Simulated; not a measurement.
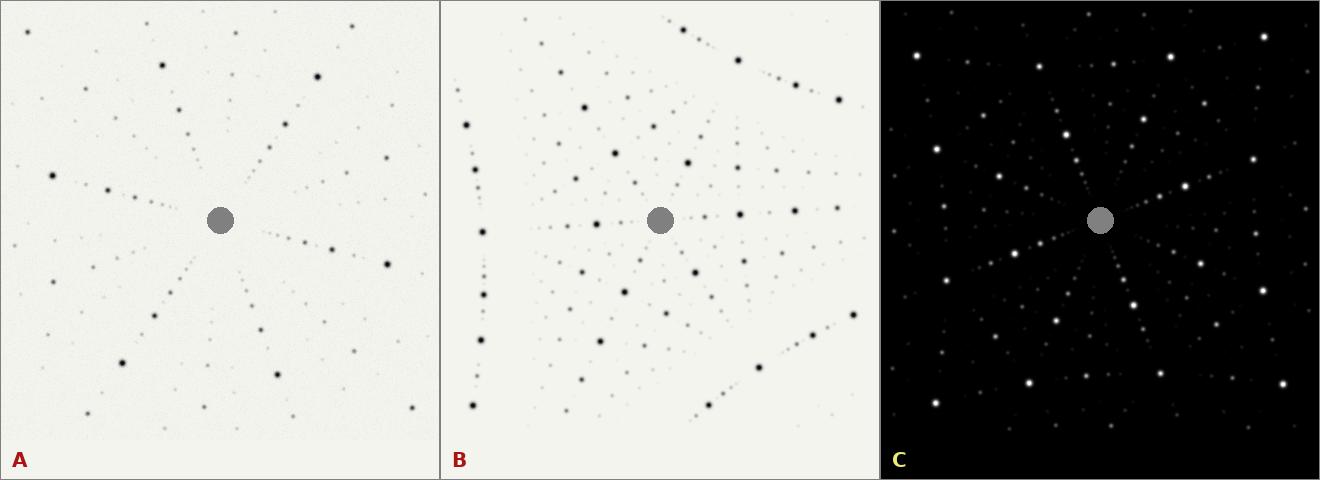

Simulated back-reflection Laue patterns (white X-rays, 0.45 to 2.2 Å, flat plate covering ±45° about the beam, kinematic intensities, seen from the source). Crystal: Tl, space group Im-3m (No. 229), a = 3.939 Å. Structure: the input geometry of an electronic-structure calculation (not necessarily at equilibrium); the starting structure was generated, so it need not be a known form of this composition.

The directions [001], [110], [111] point towards the source, in some order. Which is which?

A: [110], symmetry 2mm (a twofold axis with two mirror lines). B: [111], symmetry 3m (a threefold axis with three mirror lines). C: [001], symmetry 4mm (a fourfold axis with mirror lines). The Laue class is m-3m.

Timing: the HSE06 single point behind this took 2.1 min (wall time) on 4 threads (processor not recorded). The program was a development build.
